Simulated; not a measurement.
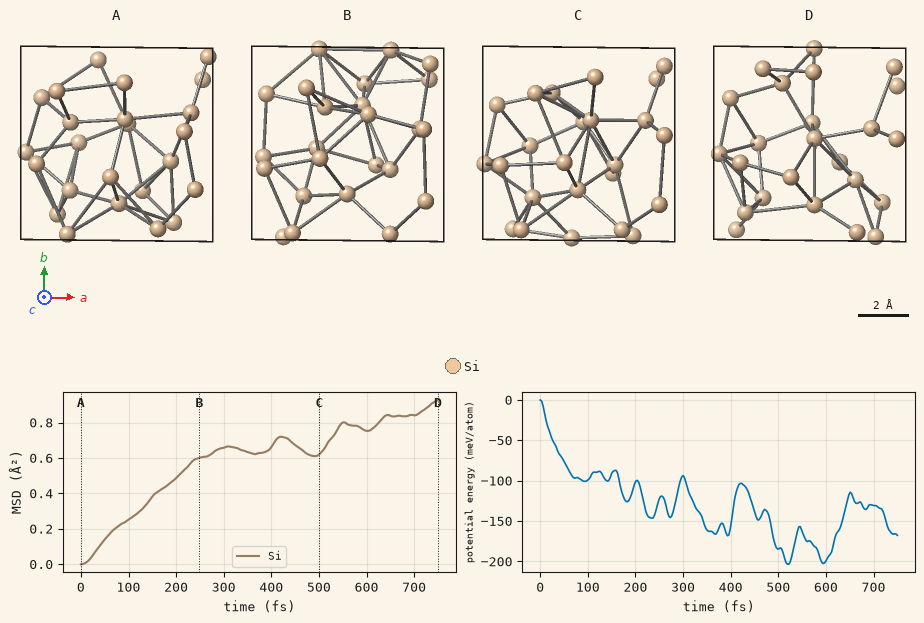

Molecular dynamics of an amorphous cell of composition Si (24 atoms in the cell), 750 fs long. It starts from the last geometry of an earlier run, with fresh velocities. Frames (A at 0 fs, B at 249 fs, C at 501 fs, D at 750 fs) and the history of the run. A ball-and-stick model of the simulation cell, seen along the c axis. Atoms that leave the cell re-enter on the other side. Bonds to atoms that aren't drawn are left out.

Level of theory: DFT PBE, scalar-relativistic, plane waves, PAW. Run with plane-wave cutoff 420 eV; k-point mesh 1 × 1 × 1; Fermi-Dirac smearing 0.0862 eV; volume 0.92 times that of the reference cell; set temperature 1000 K; time step 3 fs.

> What do the frames and curves show?

The mean temperature in the second half is 982 K (standard deviation 160 K). The potential energy in the second half lies on average 154 meV per atom below the first frame. The mean pressure there is −1.3 GPa. In the second half of the run the atoms are, in the root-mean-square, this far from where they began (common drift taken out): Si 0.87 Å. That is a large part of the typical shortest distance between atoms in the first frame, about 2.4 Å and still growing: the atoms leave their places as in a liquid. Bond changes: 19 Si–Si bonds form between 45 fs and 669 fs; 26 Si–Si bonds break between 111 fs and 738 fs; one Si–Si contact opens and closes in turn.

Limits of the set-up: the periodic images lie only 7.5 Å apart, so the values are limited by the cell's size.

The PBE dynamics run behind this (24 atoms in its input) needed 4.2 min of wall time on 2 threads of Intel Xeon 6975P-C (Granite Rapids), with a peak memory of 0.57 GiB. Command: `dft run input.yaml --threads 2 --pin off --max-ram 5120MiB --backend cpu --events-out ev --progress --plain --runs-dir out`. The host was shared, and the program was a development build.
